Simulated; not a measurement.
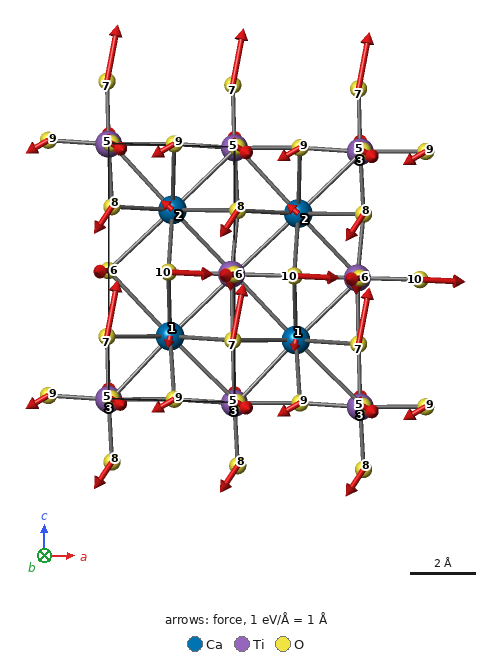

Starting geometry of crystalline CaTiO3 (a generated structure, set up in P1) (coarse preliminary run) with the computed forces as red arrows. The picture is a ball-and-stick view of the cell of the calculation, repeated 2 × 1 × 1 with one cell outlined, seen along the b axis.

Method: DFT PBE, scalar-relativistic, plane waves, PAW.

The input:
```yaml
crystal:
  lattice:
    - [3.8763763286, 0.0133485008, -0.0583753129]
    - [0.0133485008, 3.7098457026, -0.0241432996]
    - [-0.1167506259, -0.0482865992, 7.8632564923]
  atoms:
    - { symbol: Ca, position: [0.488284102, 0.5084958032, 0.2514594214] }
    - { symbol: Ca, position: [0.5072619019, 0.4731261907, 0.7468156967] }
    - { symbol: Ti, position: [-0.0003803617, -0.0250181348, -0.0032683328] }
    - { symbol: Ti, position: [-0.0230183077, 0.0071800838, 0.501465274] }
    - { symbol: O, position: [0.0228352646, 0.5052566632, -0.0003856932] }
    - { symbol: O, position: [-0.0027322996, 0.5151850177, 0.5014637557] }
    - { symbol: O, position: [-0.0133726424, 9.69289e-05, 0.2427408971] }
    - { symbol: O, position: [0.0259488599, 0.0146629259, 0.7522229464] }
    - { symbol: O, position: [0.5205013201, 0.0077862979, 0.0050937657] }
    - { symbol: O, position: [0.4746721628, -0.0067717765, 0.5023922689] }
basis:
  ecutwfc: 420
kpoints:
  mp_grid: { grid: [4, 4, 2] }
hamiltonian:
  xc: pbe
scf:
  occupations: { method: gaussian, width: 0.1 }
  lower_state_search: "off"
output:
  forces: true
  stress: true
  eigenvalues: true
relax:
  adjacent_minimum: "off"
  f_tol: 0.025
  max_steps: 60
  cell: { stress_tol: 0.25 }
```

Run as
```bash
dft run input.yaml --threads 1 --pin off --max-ram 2560MiB --backend cpu --events-out ev --progress --plain --runs-dir out
```

**Is this structure relaxed? If not, where do the atoms go?**

It isn't relaxed: the largest force vector, on O7, is 1.80 eV/Å. The final displacements have little in common with the starting forces (cosine between the two patterns 0.26). The largest move relative to the cell is that of Ca2, 0.61 Å roughly along [−3 1 0]. By element the largest moves are Ca 0.61 Å, O 0.37 Å, Ti 0.25 Å. Cell: a 3.877 → 4.502 Å (+16.1 %), b 3.710 → 3.764 Å (+1.5 %), c 7.864 → 7.529 Å (−4.3 %), α 90.7° → 90.0°, β 91.7° → 90.0°, γ 89.6° → 90.0°. Volume +12.8 %. Some distances before and after: Ca2–O8 2.624 → 3.612 Å, Ca1–O7 2.669 → 3.612 Å, Ca1–O7 (another image) 2.692 → 3.612 Å, Ca1–O6 2.744 → 3.612 Å. Near contacts open: Ca1–O6 (2.74 → 3.61 Å), Ca1–O7 (2.67 → 3.61 Å), Ca1–O7 (2.69 → 3.61 Å), Ca2–O6 (2.75 → 3.61 Å). Among the angles between lasting bonds that change: Ca1–O10–Ca2 176.0° → 145.9°, Ca1–O9–Ca2 175.0° → 145.9°, Ti3–O7–Ti4 177.9° → 150.4°. The space group (tolerance 0.01 Å) goes from P1 (No. 1) to P4mm (No. 99). The energy falls by 0.867 eV per cell of the calculation in 16 accepted moves (20 points after the start). The largest force component goes from 1.8 to 0.019 eV/Å. The pressure goes from 8.57 to 0.03 GPa. At 4 points the geometry stayed and the basis and grid were re-selected for the new cell (energy shift of 64.5 meV per cell of the calculation at most each time). The run took 3.7 min on 1 thread of Intel(R) Xeon(R) Processor @ 2.70GHz, with other jobs on the host, peak memory 0.44 GiB.
